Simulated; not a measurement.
Co

```
Co
1.0
     4.05214    0.00000    0.00000
    -2.02607    3.50925    0.00000
     0.00000    0.00000    2.49267
Co
3
Cartesian
  0.0000 0.0000 0.0000
  0.0000 2.3395 1.2463
  2.0261 1.1697 1.2463
```

Space group P6/mmm; set up as Co, omega (AlB2-type); a generated structure, not necessarily the stable one; changed on purpose from its base cell (volume × 1.04); computed pressure about −6 GPa in this cell; spin-polarised.

All numbers below come from DFT, RPBE, plane waves (420 eV) with PAW, scalar-relativistic.

The density is the valence pseudo-density of a PAW calculation; it isn't the true density close to the nuclei.

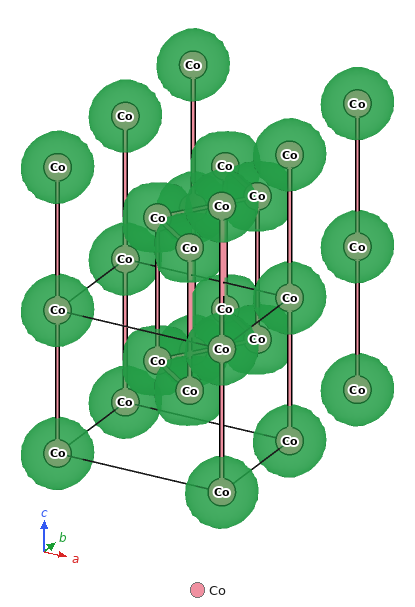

Figure 1. Isosurfaces of the magnetisation density (up minus down) at +0.4 (green) and −0.4 e/Å³ (red), seen slightly off an axis. Sticks mark near contacts.

Q: Describe the spin distribution.

A: The largest spin moments sit on Co: +1.8 μB (×3) in one cell of 3 atoms: parallel moments (a ferromagnetic arrangement) in this solution. The cell of the calculation (3 atoms) carries 5.1 μB of net spin moment. Only one sign reaches the isovalue.

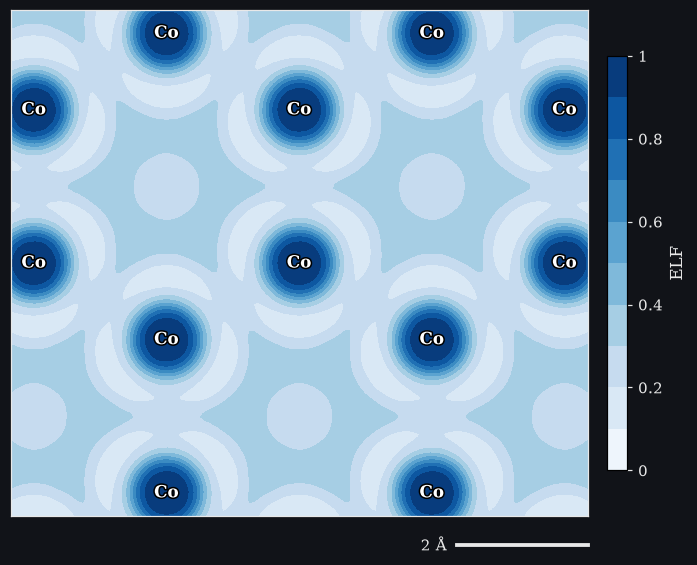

Figure 2. ELF on the (001) plane of the conventional cell.

Q: Interpret the plot.

A: The plane passes through Co nuclei. Co–Co (2.34 Å): the ELF is about 0.25 at the midpoint (no localised pair shows between them). The features right at Co lie inside the PAW spheres, where the map follows smoothed inner orbitals and isn't to be read closely.

Q: Does the calculation give a band gap?

A: It is metallic or semimetallic at this level of theory: no gap opens.

Cost: the RPBE equation of state behind this (3 atoms in its input) took 17 s on 2 threads of Arm Neoverse V1. Launch command: `dft run input.yaml --threads 2 --pin off --max-ram 5120MiB --backend cpu --events-out ev --progress --plain --runs-dir out`. The host was shared, so the time is rough. The program was a development build.
